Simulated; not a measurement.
# Run report: ZnO, single-point calculation

ZnO (F-43m, 2 atoms in the cell), computed with DFT, PBEsol, PAW, plane waves.

The structure was built on a prototype by a generator. Figures and captions count atoms from 1; the log counts them from 0 in places.

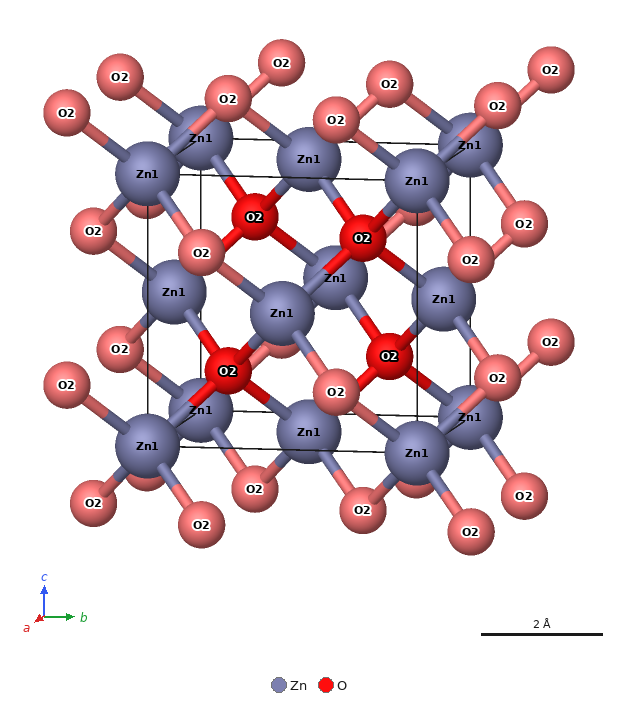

*The structure (ball-and-stick view of the cell 4 times as large as that of the calculation, set on its symmetry axes, seen slightly off an axis; neighbours outside the cell are drawn fainter; atoms are numbered from 1 in the order of the input).*

Near neighbours in the crystal (not all of them lie inside the picture): Zn has 4 O at 1.97 Å; O has 4 Zn at 1.97 Å.

## Input
```yaml
crystal:
  lattice:
    - [0.000000, 2.274328, 2.274328]
    - [2.274328, 0.000000, 2.274328]
    - [2.274328, 2.274328, 0.000000]
  atoms:
    - { symbol: Zn, position: [0.000000, 0.000000, 0.000000] }
    - { symbol: O, position: [0.250000, 0.250000, 0.250000] }
kpoints:
  mp_grid: { grid: [9, 9, 9] }
  band_path: { path: [VBM, CBM], npoints: 2 }
hamiltonian:
  xc: pbesol
scf:
  occupations: { method: fermi_dirac, width: 0.01 }
output:
  forces: true
  eigenvalues: true
  stress: true
  populations: true
```

## What the program printed
```
Pseudopotentials: kind: paw
Functional definition: PBEsol
  exchange = pbesol_x
  correlation = pbesol_c
Crystal: 2 atoms, lattice volume = 23.528 Å³
Basis set: ecut = 420 eV, 459 PW (Γ), exchange–correlation on 48×48×48 points (8 copies of the dense FFT grid, shifted against one another)
Bands: 13, of which v1, the nominal top of the filled ones, is band 9 counted from 1 (8 counted from 0)
Symmetry: 24 space group operations
Space group: F-43m (ITA 216), of the structure as read, at distance tolerance 2.9e-5 Å
k-points: 35 of 729 (time reversal used)
Non-local potential: Zn, projectors of the file, l = 0: 2, l = 1: 2, l = 2: 3, l = 3: 1
Non-local potential: O, projectors of the file, l = 0: 2, l = 1: 2, l = 2: 1
PAW form: soft (Blöchl's): semilocal exchange-correlation on the pseudo side does not see the compensation charge
PAW frozen core: Zn, regenerated for the run's functional, and the local potential with it (the file was generated under x = pbe(κ = 0.804, μ = 0.2195149727645171), c = pbe(β = 0.06672455060314922))
PAW frozen core: O, regenerated for the run's functional, and the local potential with it (the file was generated under x = pbe(κ = 0.804, μ = 0.2195149727645171), c = pbe(β = 0.06672455060314922))
PAW one-centre angular grid: Zn, 590 points (default); XC on 64 Gauss nodes
PAW one-centre angular grid: O, 110 points (default); XC on 64 Gauss nodes
Initial density: superposition of atomic densities (neutral atoms: chi_scale 0, normalization atom), corrected by the library's trained network
Initial wavefunctions: pseudopotential atomic-orbital guess
Functional: x = pbesol(κ = 0.804, μ = 0.12345679012345678), c = pbesol(β = 0.046)
SCF iter   1: F=—  HF=-3842.126882 eV  |F-HF|=—  |Δ(HF+E_count)|=         —  Δρ=1.58e-2  dr2=4.67e-2  ethr=1.77e-3  ⟨swp⟩=5.2  Hψ=2481  notcnv=0
preconditioner: auto → none  [insulator: Δε(μ)=0.454 eV  Ē_g=15.224 eV  σ=0.010 eV  W_gap=1.00  n_scr=8 (ndim 8)  ℏωp=32.5 eV  f_vac=0.018  D(μ)=0.00/eV (n_scr^D=0)  ε∞_Penn≈5.6]
SCF iter   2: F=—  HF=-3842.119187 eV  |F-HF|=—  |Δ(HF+E_count)|=   7.70e-3  Δρ=9.24e-3  dr2=1.54e-2  ethr=2.59e-4  ⟨swp⟩=2.4  Hψ=1188  notcnv=0
SCF iter   3: F=—  HF=-3842.114965 eV  |F-HF|=—  |Δ(HF+E_count)|=   4.22e-3  Δρ=6.98e-4  dr2=7.25e-5  ethr=8.56e-5  ⟨swp⟩=2.5  Hψ=845  notcnv=0
SCF iter   4: F=—  HF=-3842.114951 eV  |F-HF|=—  |Δ(HF+E_count)|=   1.32e-5  Δρ=4.85e-4  dr2=2.30e-5  ethr=4.03e-7  ⟨swp⟩=2.0  Hψ=760  notcnv=0
SCF iter   5: F=—  HF=-3842.114955 eV  |F-HF|=—  |Δ(HF+E_count)|=   3.57e-6  Δρ=4.08e-5  dr2=1.26e-7  ethr=1.28e-7  ⟨swp⟩=2.0  Hψ=736  notcnv=0
SCF iter   6: F=-3842.114955 eV  HF=-3842.114955 eV  |F-HF|=5.57e-9  |Δ(HF+E_count)|=   1.56e-7  Δρ=1.04e-5  dr2=1.30e-8  ethr=5.56e-10  ⟨swp⟩=4.7  Hψ=1916  notcnv=0
SCF 1 converged in 6 iterations: F = -3842.114955 eV  dr2 = 1.30e-8
  greatest PAW one-centre occupation: 0.987 electrons in one spin orbital (limit 2), on the Zn atom at site 0 (counted from 0), in its partial waves of l = 2
```

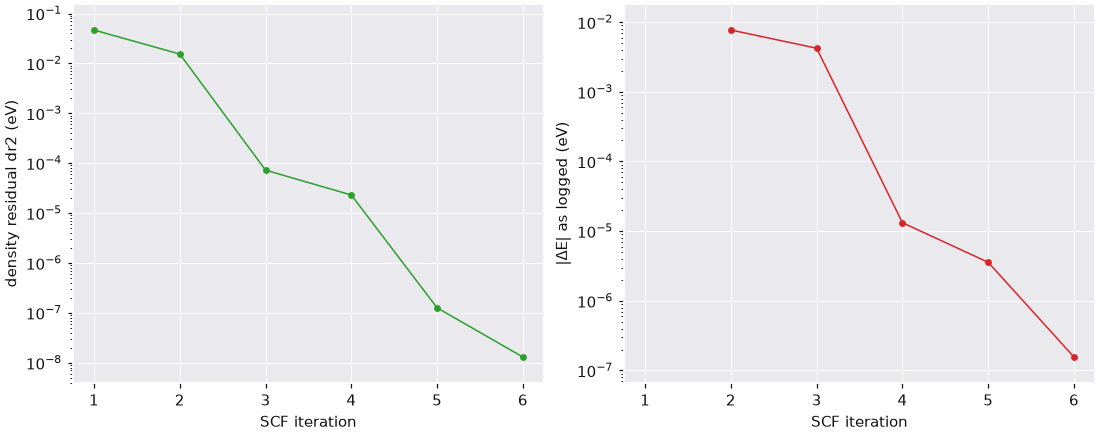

*Convergence of the self-consistent field: density residual dr2 and size of the energy change against the SCF iteration.*

The residual falls at every step.

```
NSCF: frozen V_eff on 16 k-points
NSCF: frozen V_eff on 16 k-points
NSCF: frozen V_eff on 7 k-points
NSCF: frozen V_eff on 2 k-points
NSCF: frozen V_eff on 2 k-points
NSCF: frozen V_eff on 2 k-points
NSCF: frozen V_eff on 2 k-points
NSCF: frozen V_eff on 2 k-points
NSCF: frozen V_eff on 2 k-points
NSCF: frozen V_eff on 3 k-points
SCF converged after 6 iterations
Free energy (F): -3842.114955 eV
Harris-Foulkes:  -3842.114955 eV  (|F-HF|=5.57e-9)
Internal energy: -3842.114955 eV  (E = F + TS)
E sigma→0 (E₀):  -3842.114955 eV
Fermi energy:    7.543074 eV
--- Per-component energies (eV) ---
  E_band       = 31.916181
  E_kinetic    = 305.347860
  E_local      = -1987.657505  (includes V_loc(G=0)·N_el)
  E_nonlocal   = 668.899590
  E_hartree    = 814.189906
  E_xc         = -207.545209
  E_vxc        = -144.815214  (∫ρ·V_xc dr)
  E_paw        = -1947.115543  (= ΣΔE_a)
  E_vpaw       = -438.239035  (= ΣTr[D̂ρ^β])
  E_aug_tail   = 0.002097  (compensation charges beyond the density's cutoff)
  E_ewald      = -1489.068794
  E_core_change = 0.832643  (= ΣΔE_core)
  E_smearing   = -0.000000  (= −TS)
  E_closure    = -0.000000  (closes the sum)
  Σ components = -3842.114955   (vs F -3842.114955, Δ=0.00e0)
--- Forces (eV/Å), atoms counted from 1 ---
  atom   1  Zn     0.00000000    -0.00000000    -0.00000000
  atom   2  O      0.00000000    -0.00000000    -0.00000000
  max |Σ_I F_I| component: 1.55e-16 eV/Å
--- Stress (GPa, compression-positive) ---
       -0.006512       0.000000      -0.000000
       -0.000000      -0.006512       0.000000
        0.000000       0.000000      -0.006512
  P = ⅓ Tr σ = -0.0065 GPa (-0.065 kbar)
--- Band table (eV; the first three rows and the last of 35) ---
  k-point 0: bands = ["-10.8685", "1.4054", "1.4054", "1.4054", "2.7563", "2.7563", "7.2380", "7.2380", "7.2380", "7.8372", "20.6208", "20.6208", "20.6208"]
  k-point 1: bands = ["-10.7879", "1.3344", "1.4439", "1.4439", "2.7499", "2.7499", "6.3507", "7.1449", "7.1449", "8.8059", "19.6054", "20.7272", "20.7272"]
  k-point 2: bands = ["-10.5780", "1.2147", "1.5350", "1.5350", "2.7494", "2.7494", "5.2049", "6.9074", "6.9074", "10.1383", "17.8192", "20.8071", "20.8071"]
  k-point 34: bands = ["-9.9271", "1.3770", "1.9848", "2.3150", "2.7339", "3.1085", "3.4994", "4.3239", "5.2211", "14.2718", "16.1037", "17.7154", "19.1969"]
--- Löwdin populations: 2 sites ---
  site symbol       q [e]
     0     Zn     10.5809
     1      O      7.2370
  spilling = 0.010120 (of n_electrons = 18.000000)
```

## Summary

- outcome: converged
- space group (tolerance 0.01 Å): F-43m (216)
- electrons treated: 18
- free energy: −3842.1150 eV
- Fermi energy: 7.543 eV
- pressure: −0.01 GPa
- largest force (length of the vector): under 0.001 eV/Å
- hardware: 7 CPU threads, shared host
- wall time: 0.6 s (CPU time 2.2 s)
- peak memory: 0.46 GiB
